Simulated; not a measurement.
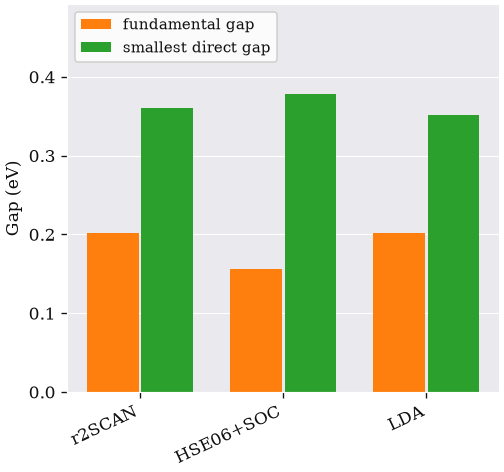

Gaps of TeMoS (slab), 3 atoms in the cell, 1T monolayer (Janus) type, at several levels of theory on one cell (plane waves and PAW; edges over the mesh and the special points).

### How does the gap depend on the level, and does its kind change?

In rising order: HSE06+SOC 0.16 eV, LDA 0.20 eV and r2SCAN 0.20 eV. It is indirect at every level.
